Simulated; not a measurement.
# ZrSe₂: single-point calculation

- system: ZrSe₂ (P-3m1, 3 atoms in the cell)
- method: DFT, r2SCAN, plane waves, PAW

The structure was built on a prototype by a generator. The geometry comes from this level: r2scan-rvv10.

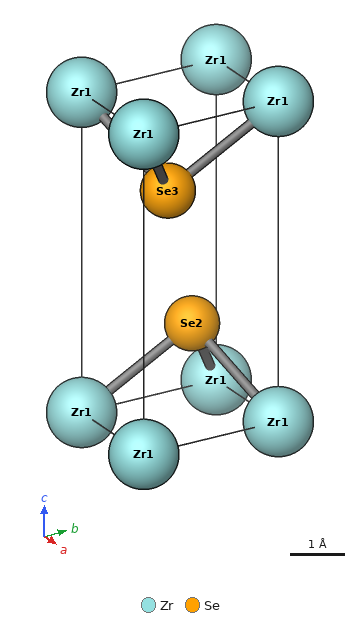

Figure 1. The structure (ball-and-stick view of the cell of the calculation, seen slightly off an axis; atoms are numbered from 1 in the order of the input). Near neighbours in the crystal (not all of them lie inside the picture): Zr has 6 Se at 2.69 Å; Se has 3 Zr at 2.69 Å.

What the run reported:

| quantity | value |
| --- | --- |
| outcome | refused by the program |
| space group (tolerance 0.01 Å) | P-3m1 (164) |
| hardware | 4 CPU threads, shared host |

What went wrong:

Some settings of this run were drawn to be unusual or wrong. The program refused the input: “invalid value for `basis.ecutwfc`: must be finite and > 0; got -100 eV”

Input file:
```yaml
crystal:
  lattice:
    - [3.7881123196, 0.0, 0.0]
    - [-1.8940561598, 3.2806015011, 0.0]
    - [0.0, 0.0, 6.1800627021]
  atoms:
    - { symbol: Zr, position: [0.0, 0.0, 0.0] }
    - { symbol: Se, position: [0.3333333333, 0.6666666667, 0.2538098226] }
    - { symbol: Se, position: [0.6666666667, 0.3333333333, 0.7461901774] }
kpoints:
  mp_grid: { grid: [6, 6, 4] }
hamiltonian:
  xc: r2scan
scf:
  occupations: { method: fixed }
  n_extra_bands: 4
  max_iter: 83
output:
  forces: true
  stress: true
  eigenvalues: true
basis:
  ecutwfc: -100
```

Launched with:
```bash
dft run input.yaml --threads 4 --pin off --max-ram 3686MiB --backend cpu --events-out ev --progress --plain --runs-dir out
```

The program's output:
```
Error: invalid value for `basis.ecutwfc`: must be finite and > 0; got -100 eV
```

Timing: the run behind this (3 atoms in its input) lasted 0.11 s of wall time on 4 threads (processor not recorded). The program was a development build.
